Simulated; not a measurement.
# ZrO2: what the fields show

Input file:

```
crystal:
  lattice:
    - [-0.0684527955, 2.5447135868, 2.5447135868]
    - [2.5447135868, -0.0684527955, 2.5447135868]
    - [2.4762607913, 2.4762607913, 0.0]
  atoms:
    - { symbol: Zr, position: [0.0, 0.0, 0.0] }
    - { symbol: O, position: [0.253622964, 0.253622964, 0.246377036] }
    - { symbol: O, position: [0.746377036, 0.746377036, 0.753622964] }
kpoints:
  mp_grid: { grid: [8, 8, 8] }
  band_path:
    path:
      - [0.0, 0.0, 0.0]
      - [0.5, 0.0, 0.5]
      - [0.625, 0.25, 0.625]
      - [0.375, 0.375, 0.75]
      - [0.5, 0.5, 0.5]
      - [0.5, 0.25, 0.75]
      - [0.5, 0.5, 0.0]
    npoints: 1
hamiltonian:
  xc: pbe
scf:
  occupations: { method: fermi_dirac, width: 0.02 }
  n_extra_bands: 4
output:
  forces: true
  stress: true
  eigenvalues: true
  write_density: true
  write_potential: true
  elf: true
  volumetric_format: npy
```

Command:

```sh
dft run input.yaml --threads 4 --pin off --max-ram 3686MiB --backend cpu --events-out ev --progress --plain --runs-dir out
```

Below, planes, directions and counts refer to the conventional cell (a = 3.50 Å, b = 3.70 Å, c = 5.09 Å, α = 90.00°, β = 90.00°, γ = 90.00°).

Space group Immm; started from the fluorite prototype, which need not be the ambient phase; changed on purpose from its base cell (shear xy strain -5.4%); computed pressure about 4 GPa in this cell.

Method: DFT, PBE, plane waves, PAW.

In a PAW calculation such maps are meaningful between the atoms, not at the nuclei.

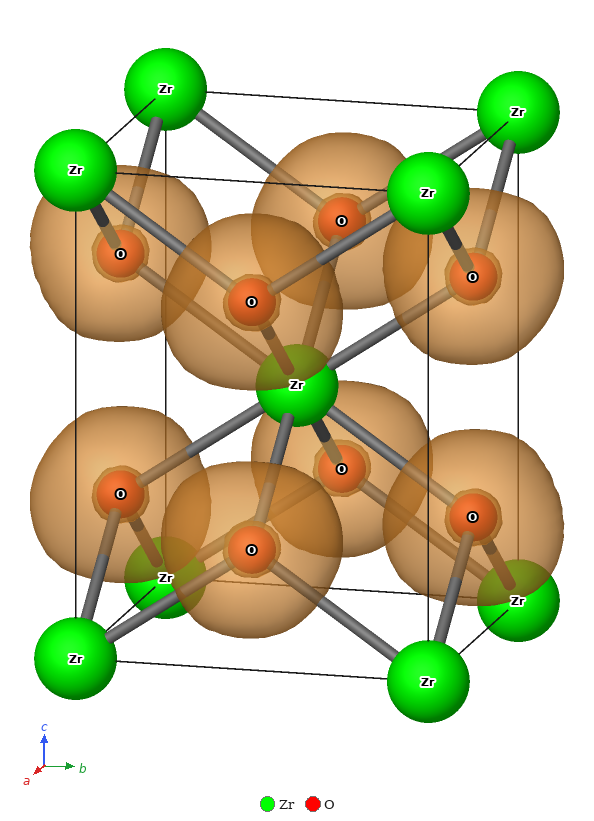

Figure 1. Isosurface of the electron localisation function at 0.6 (orange), seen slightly off an axis. Only the valence region is drawn (cores and ρ < 0.01 e/Å³ removed). Sticks mark near contacts.

Question: Identify the bonds, lone pairs and shells in this picture.

Answer: The surface consists of four regions wrapped around O (the valence shell of each), counted in one cell of 6 atoms. Regions shared between cells count once. Profiles from the grid: Zr–O (2.18 Å): the ELF peaks at about 0.85 in the valence shell of O, 0.6 Å from its nucleus, and drops to about 0.20 between the two atoms (no shared electron pair shows on this line). Zr–O (2.23 Å): the ELF peaks at about 0.85 in the valence shell of O, 0.6 Å from its nucleus, and drops to about 0.15 between the two atoms: no shared electron pair shows on this line.

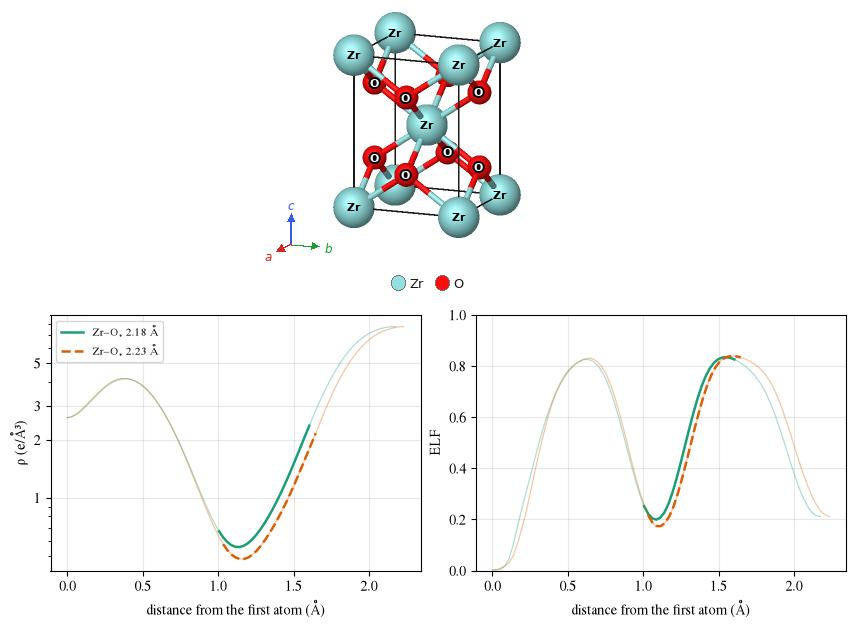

Figure 2. Valence charge density (pseudo) and electron localisation function along straight lines between neighbouring atoms. Thin, pale parts lie inside the atomic spheres. The structure is drawn too.

Question: Compare the contacts.

Answer: Zr–O (2.18 Å): ρ is about 0.57 e/Å³ halfway; the ELF peaks at about 0.85 in the valence shell of O, 0.6 Å from its nucleus, and drops to about 0.20 between the two atoms; no localised pair shows between them.
Zr–O (2.23 Å): the density is about 0.49 e/Å³ at the midpoint; the ELF peaks at about 0.85 in the valence shell of O, 0.6 Å from its nucleus, and drops to about 0.15 between the two atoms (no localised pair shows between them).

Question: Does the calculation make it a metal, or give it a gap?

Answer: It is gapped, with a Kohn–Sham gap of 3.4 eV at the computed k-points, an upper bound to the gap of this method.

The PBE single point behind this (3 atoms in its input) needed 0.95 s on 4 threads of Intel Xeon Platinum 8559C (Emerald Rapids). The host was shared, so the time is rough. The program was a development build.
